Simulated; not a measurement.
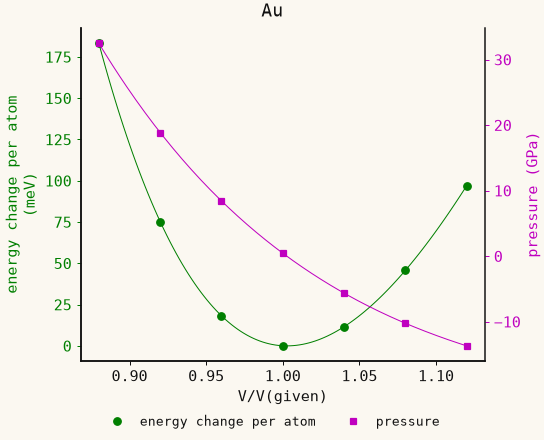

The picture above shows the energy change per atom and pressure against V/V(given) for Au, space group Im-3m (No. 229).

Starting cell:
```xyz
1
Lattice="-1.6209 1.6209 1.6209 1.6209 -1.6209 1.6209 1.6209 1.6209 -1.6209" Properties=species:S:1:pos:R:3 pbc="T T T"
Au    0.0000    0.0000    0.0000
```

Method: plane-wave DFT, scalar-relativistic PAW made under PBE with cores redone for the functional, no dispersion; the given relaxed cell is scaled uniformly, energy at zero smearing counts from the unscaled cell, pressure at the given Fermi-Dirac smearing is positive in compression. Level: PBEsol, no spin polarisation.

| setting | value |
| --- | --- |
| wave cutoff | 420 eV |
| smearing width | 0.1 eV |
| k mesh | 15×15×15 |

V(given) is 17.03 Å³/atom.

What equilibrium volume and bulk modulus follow from the curve?

A third-order Birch–Murnaghan fit gives V0 = 17.08 Å³/atom, B0 = 171 GPa and B′ = 5.8.

How does the pressure vary with V/V(given)?

It falls from 32.47 GPa at V/V(given) 0.88 to −13.69 GPa at 1.12, and changes sign near 1.00.

The computed values:

| V/V(given) | energy change per atom (meV) | pressure (GPa) |
| --- | --- | --- |
| 0.88 | 183 | 32.47 |
| 0.92 | 75 | 18.87 |
| 0.96 | 18 | 8.43 |
| 1.00 | 0 | 0.45 |
| 1.04 | 12 | −5.64 |
| 1.08 | 46 | −10.24 |
| 1.12 | 97 | −13.69 |

Run times: 7 timed runs behind this (PBEsol equation of state) took 0.79 to 1.1 s of wall time each (median 0.82 s), on 2 threads of Arm Neoverse V2. The hosts were shared with other jobs. The program was a development build.
